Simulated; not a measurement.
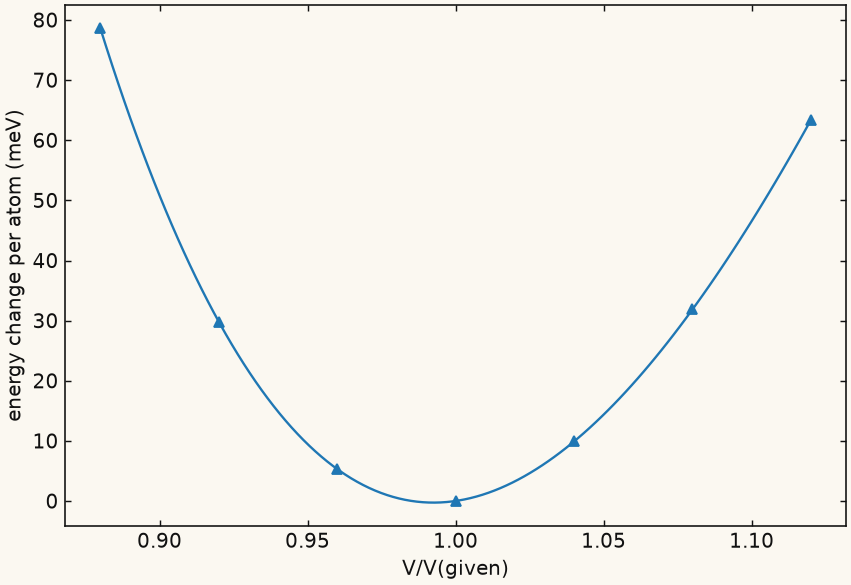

The picture above shows the energy change per atom against V/V(given).

Computed with an electronic-structure code: plane-wave DFT, scalar-relativistic PAW made under PBE with cores redone for the functional, no dispersion; the given relaxed cell is scaled uniformly, energy at zero smearing counts from the unscaled cell, pressure at the given Fermi-Dirac smearing is positive in compression. Level: revPBE, no spin polarisation.

### For which of these solids was it computed?
A. Bi, Im-3m (No. 229), 32.3 Å³/atom
B. Nb, P6/mmm (No. 191), 18.7 Å³/atom
C. Sc, Fd-3m (No. 227), 39.0 Å³/atom

A, Bi: energy change per atom from 0.00 meV to 78.62 meV, V0 32.07 Å³/atom, B0 48.6 GPa. The others give: Nb, energy change per atom from 0 meV to 160 meV, V0 18.71 Å³/atom, B0 159 GPa; Sc, energy change per atom from −1.83 meV to 21.68 meV, V0 37.3 Å³/atom, B0 7.36 GPa.

Timing: 21 timed runs behind this (revPBE equation of state) needed 0.93 to 2.6 s of wall time each (median 2.1 s), on 2 threads of Arm Neoverse V1. The hosts were shared, and the program was a development build.
